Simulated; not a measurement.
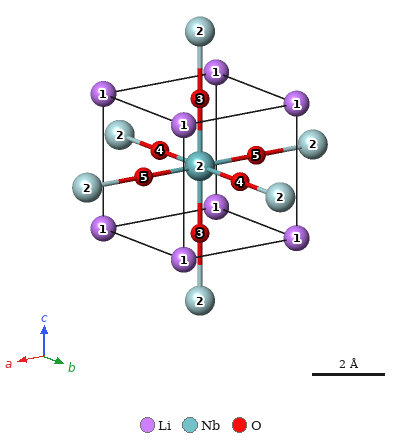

Fig. 1: The structure as given in the input (ball-and-stick view of the cell of the calculation, seen at an oblique angle; neighbours outside the cell are drawn fainter; atoms are numbered from 1 in the order of the input).

LiNbO3: band-structure calculation

The run: band-structure calculation of LiNbO3 (5 atoms in the cell). Method and program: DFT, r2SCAN, plane waves, PAW, no spin polarisation.

The structure was built on a prototype by a generator; it need not be a known phase. The geometry comes from this level: r2SCAN (a point of a series of strains). It belongs to a series of runs on one base structure; here: uniaxial_x strain -1.5%. Figures and captions count atoms from 1; the log counts them from 0 in places.

What the program printed
```
scf.n_extra_bands = 5 over 17 filled bands (N_el = 34.0): the run solves 22 bands
Engine: dft, aarch64-unknown-linux-gnu
Pseudopotentials: kind: paw
Pseudopotential: Li, paw, valence charge 3, recommended cutoff 500 eV (meta_gga), Li.paw
Pseudopotential: Nb, paw, valence charge 13, recommended cutoff 500 eV (meta_gga), Nb.paw
Pseudopotential: O, paw, valence charge 6, recommended cutoff 500 eV (meta_gga), O.paw
Functional definition: r2SCAN
  parameter k0 = 0.174
  parameter k1 = 0.065
  parameter a1 = 4.9479
  exchange = r2scan_x(k0 = k0, k1 = k1, a1 = a1)
  correlation = r2scan_c
Crystal: 5 atoms, lattice volume = 59.933 Å³
Basis set: ecut = 500 eV, 1519 PW (Γ), exchange–correlation on 120×120×120 points (64 copies of the dense FFT grid, shifted against one another)
Bands: 22, of which v1, the nominal top of the filled ones, is band 17 counted from 1 (16 counted from 0)
Symmetry: 16 space group operations
Space group: P4/mmm (ITA 123), of the structure as read, at distance tolerance 3.9e-5 Å
k-points: 40 of 216
Non-local potential: Li, projectors of the file, l = 0: 3, l = 1: 2, l = 2: 1
Non-local potential: Nb, projectors of the file, l = 0: 3, l = 1: 2, l = 2: 2, l = 3: 1
Non-local potential: O, projectors of the file, l = 0: 2, l = 1: 2, l = 2: 1
PAW form: soft (Blöchl's): semilocal exchange-correlation on the pseudo side does not see the compensation charge
PAW frozen core: Nb, regenerated for the run's functional (the file was generated under x = pbe(κ = 0.804, μ = 0.2195149727645171), c = pbe(β = 0.06672455060314922))
PAW frozen core: O, regenerated for the run's functional (the file was generated under x = pbe(κ = 0.804, μ = 0.2195149727645171), c = pbe(β = 0.06672455060314922))
PAW one-centre angular grid: Li, 302 points (default); XC on 327 of its mesh's 2665 points in the sphere
PAW one-centre angular grid: Nb, 590 points (default); XC on 160 Gauss nodes
PAW one-centre angular grid: O, 302 points (default); XC on 160 Gauss nodes
Initial density: superposition of atomic densities (neutral atoms: chi_scale 0, normalization atom), corrected by the library's trained network
Initial wavefunctions: pseudopotential atomic-orbital guess
Functional: x = r2scan, c = r2scan; τ floored in thin density (d = 2e-4 eV/Å³)
SCF iter   1: F=—  HF=-6479.718495 eV  |F-HF|=—  |Δ(HF+E_count)|=         —  Δρ=1.43e-2  dr2=1.57e-1  dr2_τ=2.84e-1  ethr=1.77e-3  ⟨swp⟩=4.4  Hψ=3457  notcnv=0  defer=99
preconditioner: auto → Resta (q_TF=auto, 2.482 Å⁻¹)  ε∞=4.5  [insulator: Δε(μ)=2.503 eV  Ē_g=12.569 eV  n_scr=18 (ndim 8)  ℏωp=23.5 eV  f_vac=0.065  ε∞_Penn≈4.5]
SCF iter   2: F=—  HF=-6479.744226 eV  |F-HF|=—  |Δ(HF+E_count)|=   2.57e-2  Δρ=6.38e-3  dr2=7.63e-3  dr2_τ=8.80e-3  ethr=4.62e-4  ⟨swp⟩=2.2  Hψ=1735  notcnv=0  defer=99
SCF iter   3: F=—  HF=-6479.744121 eV  |F-HF|=—  |Δ(HF+E_count)|=   1.05e-4  Δρ=2.69e-3  dr2=2.04e-3  dr2_τ=2.42e-4  ethr=2.24e-5  ⟨swp⟩=2.0  Hψ=1363  notcnv=0  defer=113
SCF iter   4: F=—  HF=-6479.744145 eV  |F-HF|=—  |Δ(HF+E_count)|=   2.49e-5  Δρ=1.21e-3  dr2=3.85e-4  dr2_τ=4.61e-5  ethr=5.99e-6  ⟨swp⟩=2.0  Hψ=934  notcnv=0  defer=114
SCF iter   5: F=—  HF=-6479.744166 eV  |F-HF|=—  |Δ(HF+E_count)|=   2.07e-5  Δρ=3.23e-4  dr2=4.55e-5  dr2_τ=4.30e-6  ethr=1.13e-6  ⟨swp⟩=2.8  Hψ=1520  notcnv=0  defer=111
SCF iter   6: F=—  HF=-6479.744161 eV  |F-HF|=—  |Δ(HF+E_count)|=   5.13e-6  Δρ=6.34e-5  dr2=3.04e-6  dr2_τ=2.17e-7  ethr=1.34e-7  ⟨swp⟩=2.1  Hψ=1202  notcnv=0  defer=46
SCF iter   7: F=—  HF=-6479.744162 eV  |F-HF|=—  |Δ(HF+E_count)|=   6.91e-7  Δρ=2.52e-5  dr2=4.56e-7  dr2_τ=4.79e-8  ethr=8.93e-9  ⟨swp⟩=2.0  Hψ=1412  notcnv=0  defer=46
SCF iter   8: F=-6479.744162 eV  HF=-6479.744162 eV  |F-HF|=1.13e-9  |Δ(HF+E_count)|=   5.50e-8  Δρ=3.07e-6  dr2=7.78e-9  dr2_τ=2.12e-10  ethr=2.94e-10  ⟨swp⟩=9.4  Hψ=3869  notcnv=0
SCF 1 converged in 8 iterations: F = -6479.744162 eV  dr2 = 7.78e-9
  greatest PAW one-centre occupation: 1.001 electrons in one spin orbital (limit 2), on the Nb atom at site 1 (counted from 0), in its partial waves of l = 0
NSCF: frozen V_eff on 4 k-points
SCF converged after 8 iterations
Free energy (F): -6479.744162 eV
Harris-Foulkes:  -6479.744162 eV  (|F-HF|=1.13e-9)
Internal energy: -6479.744162 eV  (E = F + TS)
E sigma→0 (E₀):  -6479.744162 eV
Fermi energy:    6.432869 eV
--- Per-component energies (eV) ---
  E_band       = -333.880582
  E_kinetic    = 945.984283
  E_local      = -2500.165883  (includes V_loc(G=0)·N_el)
  E_nonlocal   = 221.300716
  E_hartree    = 882.967605
  E_xc         = -401.926369
  E_vxc        = -571.232255  (∫ρ·V_xc dr)
  E_paw        = -3590.003615  (= ΣΔE_a)
  E_vpaw       = -232.306100  (= ΣTr[D̂ρ^β])
  E_aug_tail   = 0.002957  (compensation charges beyond the density's cutoff)
  E_vtau       = 36.601188  (kinetic-family band-sum trace: ∫τ·v_τ [+ j·A + Jᵃ·Aᵃ] dr)
  E_ewald      = -2037.615602
  E_core_change = -0.288253  (= ΣΔE_core)
  E_smearing   = -0.000000  (= −TS)
  E_closure    = -0.000000  (closes the sum)
  Σ components = -6479.744162   (vs F -6479.744162, Δ=0.00e0)
--- Forces (eV/Å), atoms counted from 1 ---
  atom   1  Li     0.00000000    -0.00000000     0.00000000
  atom   2  Nb     0.00000000     0.00000000     0.00000000
  atom   3  O      0.00000000     0.00000000     0.00000000
  atom   4  O     -0.00000000    -0.00000000     0.00000000
  atom   5  O      0.00000000     0.00000000     0.00000000
  max |Σ_I F_I| component: 1.34e-29 eV/Å
--- Stress (GPa, compression-positive) ---
        7.223796       0.000000       0.000000
        0.000000       1.192678       0.000000
        0.000000       0.000000       1.192678
  P = ⅓ Tr σ = 3.2031 GPa (32.031 kbar)
--- Band table (eV; the first three rows and the last of 40) ---
  k-point 0: bands = ["-50.0270", "-40.3418", "-25.4441", "-25.3934", "-25.3934", "-12.1110", "-11.6752", "-11.5464", "3.7131", "3.7131", "3.8423", "5.2037", "5.2037", "5.2936", "5.5987", "5.5987", "5.6012", "8.5818", "8.5863", "8.5863", "11.7154", "12.6846"]
  k-point 1: bands = ["-50.0262", "-40.3417", "-25.4425", "-25.4425", "-25.3918", "-12.0484", "-11.6332", "-11.3395", "3.2224", "3.6858", "3.7983", "4.6997", "4.8445", "4.9262", "5.1207", "5.5190", "5.5484", "8.6040", "9.3589", "9.3603", "12.1217", "12.8609"]
  k-point 2: bands = ["-50.0247", "-40.3416", "-25.5385", "-25.4394", "-25.3886", "-11.9936", "-11.6121", "-10.7330", "1.7362", "3.5610", "3.6224", "3.9644", "4.3557", "4.4782", "4.9468", "5.5048", "5.5471", "8.6396", "10.6743", "10.6788", "12.8214", "13.0940"]
  k-point 39: bands = ["-50.0169", "-40.3411", "-25.6593", "-25.5693", "-25.5693", "-10.3490", "-10.3130", "-10.3130", "0.4134", "0.6439", "1.3730", "1.3730", "1.5204", "1.8332", "6.4093", "6.4093", "6.4329", "12.5348", "12.6671", "12.6671", "14.0970", "17.4467"]
```

File bands.tsv
```
# k_distance	band_0	band_1	band_2	band_3	band_4	band_5	band_6	band_7	band_8	band_9	band_10	band_11	band_12	band_13	band_14	band_15	band_16	band_17	band_18	band_19	band_20	band_21
# fermi_ev = 6.432869
# lock_threshold_ev = 1e-6
# [0, 0, 0] at k_distance = 0.000000
# [0, 0.5, 0] at k_distance = 0.798743
# [0.5, 0.5, 0] at k_distance = 1.609651
# [0.5, 0.5, 0.5] at k_distance = 2.408394
# levels_relative_to = fermi_ev
# free_energy_ev = -6479.744162
# largest_residual_norms_ev = 8.274e-5 4.390e-4 9.978e-4 1.618e-4 8.858e-4 1.031e-3 8.151e-4 9.674e-4 1.078e-3 1.137e-3 1.032e-3 9.187e-4 6.748e-4 8.389e-4 1.057e-3 1.274e-3 1.282e-3 9.040e-4 7.551e-4 9.295e-4 7.110e-4 1.480e-3
0.000000	-56.459869	-46.774632	-31.876973	-31.826219	-31.826219	-18.543906	-18.108067	-17.979308	-2.719793	-2.719793	-2.590570	-1.229134	-1.229134	-1.139312	-0.834187	-0.834187	-0.831665	2.148979	2.153479	2.153479	5.282567	6.251734
0.798743	-56.456760	-46.774443	-32.018126	-31.870711	-31.819885	-18.410983	-18.038216	-16.807148	-5.500556	-2.982575	-2.944960	-2.660379	-2.208919	-2.064275	-1.569006	-0.926187	-0.881041	2.224741	4.869831	4.877548	6.420791	7.410789
1.609651	-56.452853	-46.774183	-32.099456	-32.009339	-31.812154	-18.083514	-16.810924	-16.776107	-5.990617	-5.155199	-5.116582	-3.104124	-2.871646	-2.073091	-2.055291	-1.467116	-0.039761	4.913757	5.104654	6.246874	7.878523	9.301046
2.408394	-56.449785	-46.773985	-32.092214	-32.002152	-32.002152	-16.781820	-16.745853	-16.745853	-6.019420	-5.788959	-5.059819	-5.059819	-4.912421	-4.599688	-0.023617	-0.023617	0.000000	6.101901	6.234244	6.234244	7.664138	11.013813
```

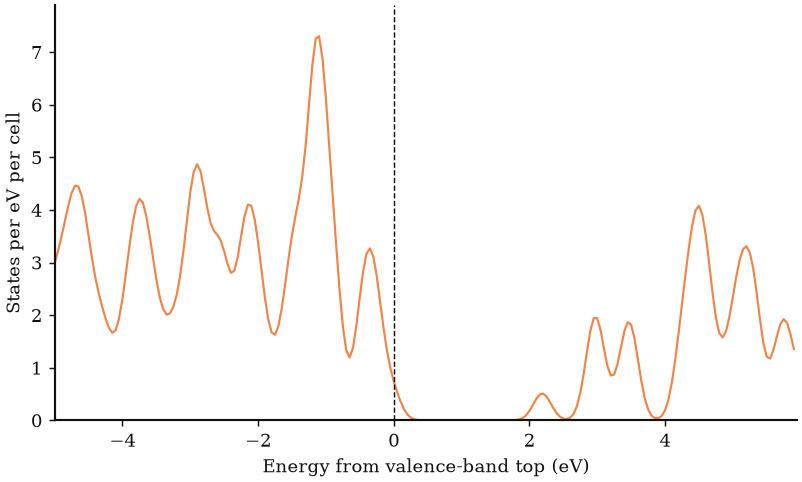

Fig. 2: Density of states (the curve is built from the levels of the k mesh with Gaussians 0.3 eV wide, which also blur the band edges), with energies from the valence-band top. There is a gap of 2.15 eV on the k-point mesh. Small ripples come from the finite k-point mesh.

The run was set up as follows.

Input
```yaml
crystal:
  lattice:
    - [3.8741708272, 0.0, 0.0]
    - [0.0, 3.9331683525, 0.0]
    - [0.0, 0.0, 3.9331683525]
  atoms:
    - { symbol: Li, position: [0.0, 0.0, 0.0] }
    - { symbol: Nb, position: [0.5, 0.5, 0.5] }
    - { symbol: O, position: [0.5, 0.5, 0.0] }
    - { symbol: O, position: [0.5, 0.0, 0.5] }
    - { symbol: O, position: [0.0, 0.5, 0.5] }
kpoints:
  mp_grid: { grid: [6, 6, 6] }
  band_path:
    path: [[0.0, 0.0, 0.0], [0.0, 0.5, 0.0], [0.5, 0.5, 0.0], [0.5, 0.5, 0.5]]
    npoints: 1
hamiltonian:
  xc: r2scan
scf:
  occupations: { method: fixed }
  n_extra_bands: 5
output:
  forces: true
  stress: true
  eigenvalues: true
```

Summary

```tsv
quantity	value
outcome	converged
space group (tolerance 0.01 Å)	P4/mmm (123)
electrons treated	34
free energy	−6479.7442 eV
Fermi energy	6.433 eV
gap on the k-point mesh	2.15 eV
pressure	3.20 GPa
largest force (length of the vector)	under 0.001 eV/Å
hardware	2 threads of an Arm (aarch64) CPU, shared host
wall time	5.1 s (CPU time 9.9 s)
peak memory	0.47 GiB
```
